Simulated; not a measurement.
Consider VSe.

Input

```
crystal:
  lattice:
    - [0.0, 2.8462771243, 2.8462771243]
    - [2.8462771243, 0.0, 2.8462771243]
    - [2.8462771243, 2.8462771243, 0.0]
  atoms:
    - { symbol: V, position: [0.25, 0.25, 0.25], spin: 2.19 }
    - { symbol: Se, position: [0.0, 0.0, 0.0] }
basis:
  ecutwfc: 420
kpoints:
  mp_grid: { grid: [16, 16, 16] }
hamiltonian:
  xc: pbe
scf:
  occupations: { method: gaussian, width: 0.1 }
output:
  forces: true
  stress: true
  eigenvalues: true
  populations: true
  write_density: true
  write_potential: true
  elf: true
  volumetric_format: npy
magnetization:
  spin_polarized: true
relax:
  adjacent_minimum: "off"
  f_tol: 0.01
  max_steps: 80
  cell: { stress_tol: 0.05 }
```

Command:

```sh
dft run input.yaml --threads 1 --pin off --max-ram 2048MiB --backend cpu --events-out ev --progress --plain --runs-dir out
```

Below, planes, directions and counts refer to the conventional cell (a = 5.70 Å, b = 5.70 Å, c = 5.70 Å, α = 90.00°, β = 90.00°, γ = 90.00°).

The fields are those of the relaxed geometry.

Space group F-43m; a structure generated by program, which may or may not match a known phase; spin-polarised.

These are results of DFT PBE, scalar-relativistic, plane waves, PAW, not measurements.

What will maps of the valence pseudo-density, electron localisation function and spin density show?

Answer. V–Se (2.47 Å): ρ is about 0.47 e/Å³ halfway; the ELF is about 0.55 at the midpoint.
The spin density sits on V: +2.0 μB (×4) in one cell of 8 atoms, with smaller moments on Se (up to −0.07 μB): parallel moments, as they must be, since the calculation's own cell holds one magnetic site. The cell of the calculation (2 atoms) carries 2.5 μB of net spin moment.

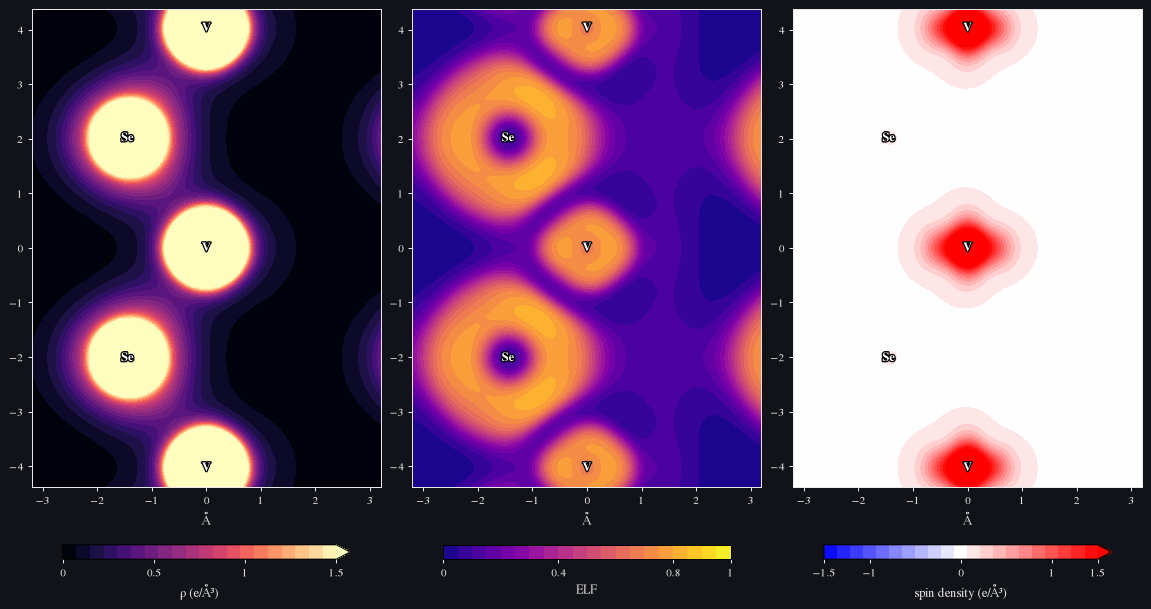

Computed valence pseudo-density, electron localisation function and spin density on the (101) plane of the conventional cell, in this order. 

The PBE cell relaxation behind this (2 atoms in its input) needed 1.9 min of wall time on one thread of AMD EPYC 7R43 (Zen 3), with a peak memory of 0.61 GiB. The host was shared, so the time is rough. The program was a development build.
